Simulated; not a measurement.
GaN

Input file:

```
crystal:
  lattice:
    - [2.688489775, 0.0, 0.0]
    - [0.0, 2.688489775, 0.0]
    - [0.0, 0.0, 2.688489775]
  atoms:
    - { symbol: Ga, position: [0.0, 0.0, 0.0] }
    - { symbol: "N", position: [0.5, 0.5, 0.5] }
kpoints:
  mp_grid: { grid: [10, 10, 10] }
  band_path:
    path: [[0.0, 0.0, 0.0], [0.0, 0.5, 0.0], [0.5, 0.5, 0.0], [0.5, 0.5, 0.5]]
    npoints: 1
hamiltonian:
  xc: r2scan
  dispersion: rvv10
scf:
  occupations: { method: fermi_dirac, width: 0.03 }
  n_extra_bands: 4
output:
  forces: true
  stress: true
  eigenvalues: true
  write_density: true
  write_potential: true
  elf: true
  volumetric_format: npy
```

Launched as:

```sh
dft run input.yaml --threads 2 --pin off --max-ram 2211MiB --backend cpu --events-out ev --progress --plain --runs-dir out
```

Below, planes, directions and counts refer to the conventional cell (a = 2.69 Å, b = 2.69 Å, c = 2.69 Å, α = 90.00°, β = 90.00°, γ = 90.00°).

Space group Pm-3m; a cell that goes back to a database of computed crystals (as listed there, or changed since), not necessarily the ambient phase; started from the CsCl-221 prototype, which need not be the ambient phase.

Theory: DFT, r2SCAN+rVV10, plane waves, PAW.

Core electrons are frozen (PAW), and the valence fields are smoothed inside the atomic spheres.

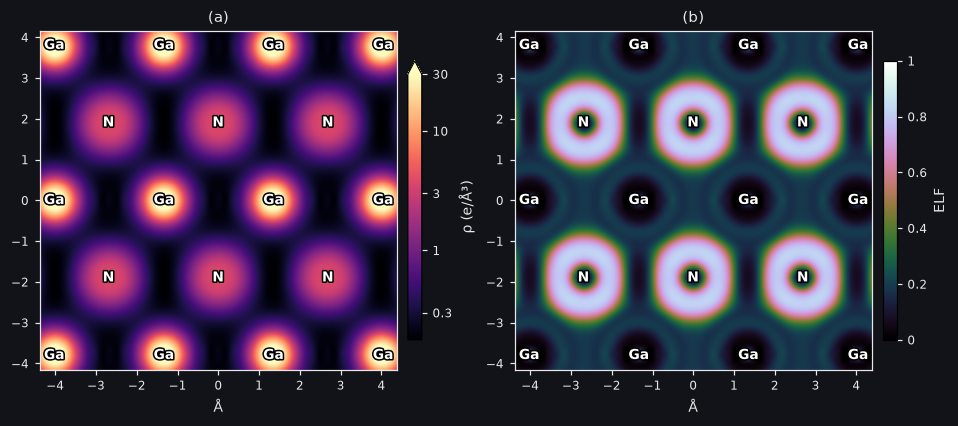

Figure 1. (a) valence electron density; (b) ELF on the (101) plane of the conventional cell.

Question: What do the fields say about this system?

Answer:
- The plane passes through Ga and N nuclei.
- Ga–N (2.33 Å): ρ is about 0.35 e/Å³ halfway; the ELF peaks at about 0.85 in the valence shell of N, 0.6 Å from its nucleus, and is about 0.30 at the midpoint.
- Between the atoms the lowest density in this plane is 0.18 e/Å³.

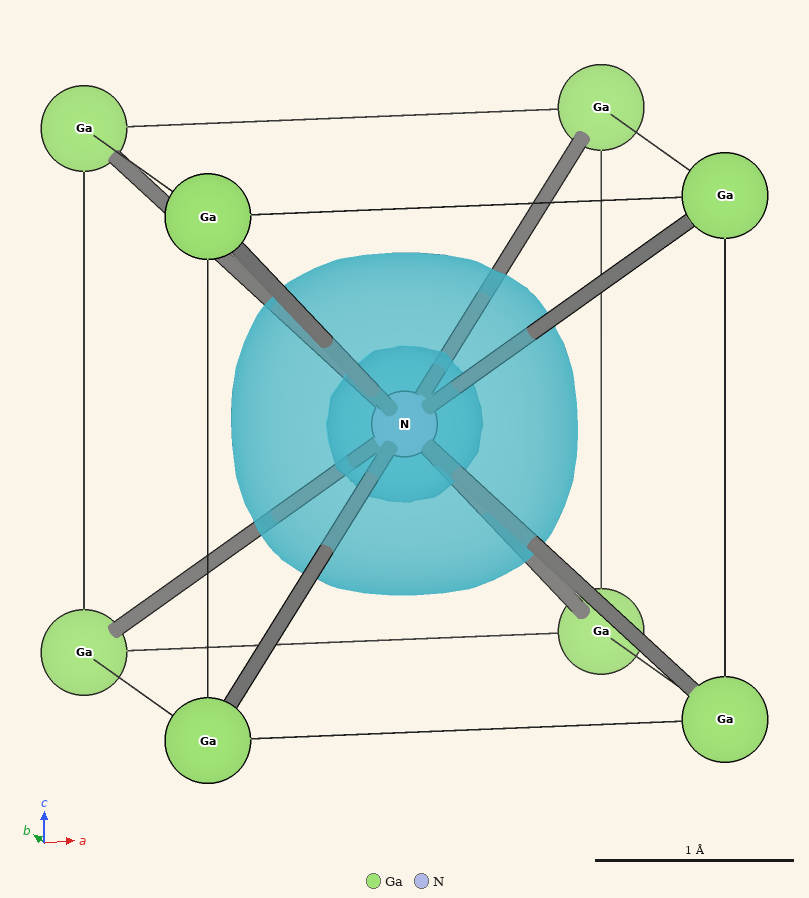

Figure 2. Isosurface of the ELF at 0.65 (cyan), seen slightly off an axis. Only the valence region is drawn (cores and ρ < 0.01 e/Å³ removed). Sticks mark near contacts.

Question: Where are the electrons localised?

Answer: The surface consists of one region wrapped around N (its valence shell), counted in one cell of 2 atoms. Any copies at cell faces, edges or corners count once.

The r2SCAN+rVV10 single point behind this (2 atoms in its input) took 2 s of wall time on 2 threads of Arm Neoverse V2, with a peak memory of 0.35 GiB. The host was shared with other jobs. The program was a development build.
